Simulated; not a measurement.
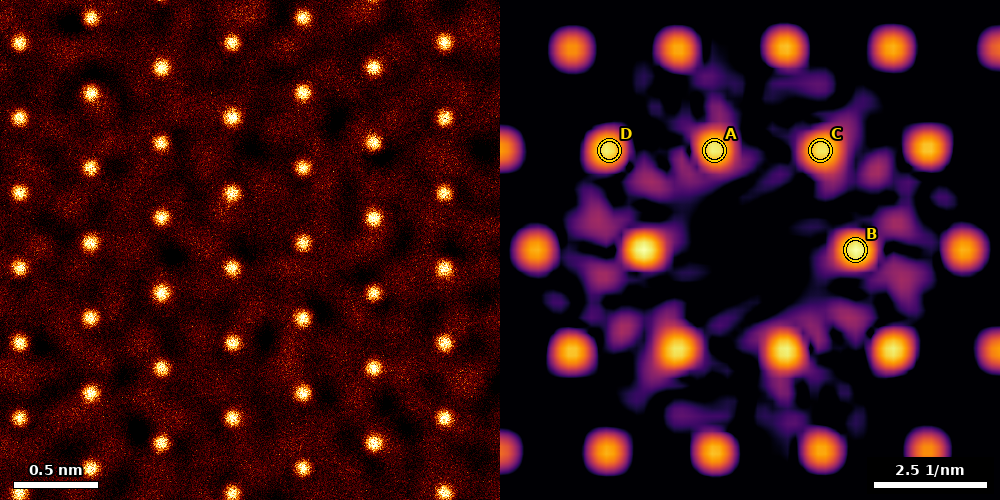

HAADF-like image of a crystal. Simulated incoherent Z contrast: every atom adds Z^1.7 spread by a probe of 0.74 Å full width; channelling and multiple scattering are left out. Shot noise and the speckle of an amorphous layer were added.

The right panel is the modulus of the image's Fourier transform on a logarithmic scale.

Question: Which lattice spacings do the marked spots stand for, and what angle do A and B enclose?

Answer: A: 4.2 Å, B: 4.2 Å, C: 3.7 Å, D: 2.6 Å; A and B enclose about 109°.

The crystal is Na2H6Pt (Fm-3m, No. 225) along [110]; the spots are (-1 1 -1), (1 -1 -1), (0 0 -2) and (-2 2 0). Structure: coordinates from a relaxation with DFT PBE, scalar-relativistic, plane waves, PAW; the starting structure was generated, so it need not be a known form of this composition.

The PBE cell relaxation behind this (9 atoms in its input) took 4.5 s on one thread of Arm Neoverse V2, with a peak memory of 0.36 GiB. The host was shared, and the program was a development build.
